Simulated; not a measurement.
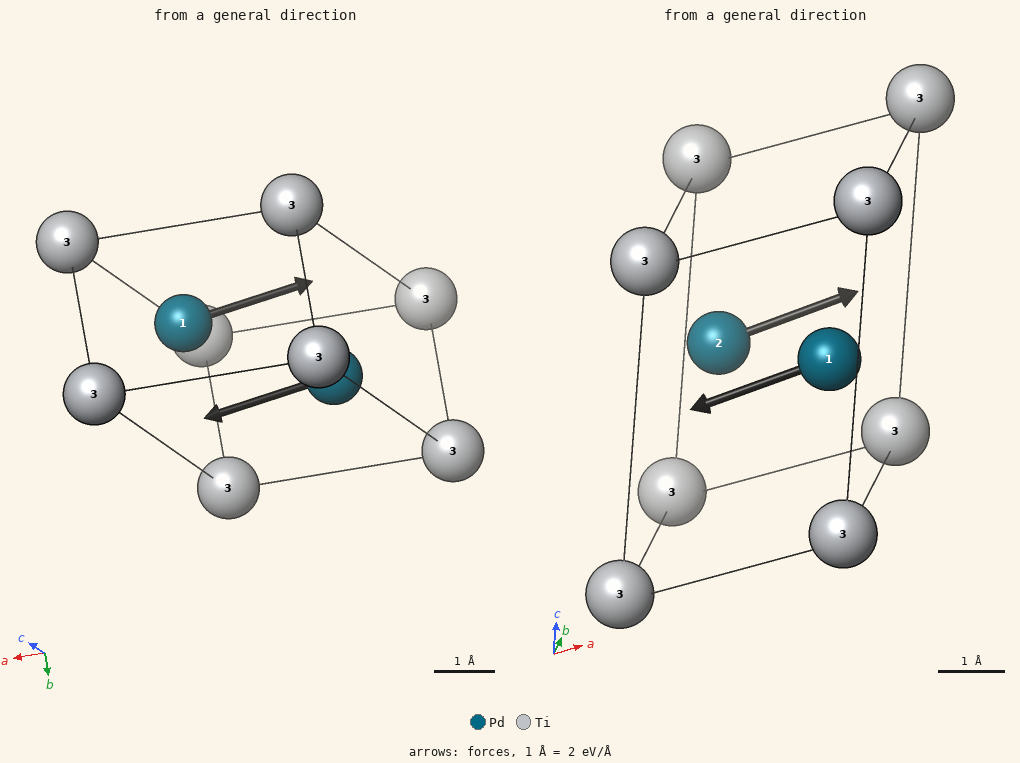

An orthographic spheres-only view of the structure, from two general directions. Thin lines show the simulation cell, with boundary atoms drawn in all their periodic places. The arrows are the computed forces on the atoms.

System: TiPd2. All computed values are from the program, DFT, PAW plane waves, PBE. Settings: wavefunction cutoff 420 eV, k-point mesh 5×5×4, Fermi-Dirac smearing of 0.1 eV, collinear spins.

Has this structure been optimised to equilibrium?

Answer. No. The atoms still feel forces of up to about 3.7 eV/Å, far above a usual threshold of 0.01 to 0.03 eV/Å.

Name the atom under the greatest force.

Answer. Pd1 and Pd2, about 3.7 eV/Å.

The model is a generated cell, made by substituting some atoms of a known structure, with the atoms shaken; its atoms and cell weren't optimised. It was run through an electronic-structure code as a DFT input.

Timing: the run behind this (3 atoms in its input) took 47 s of wall time on one thread (processor not recorded). The program was a development build.
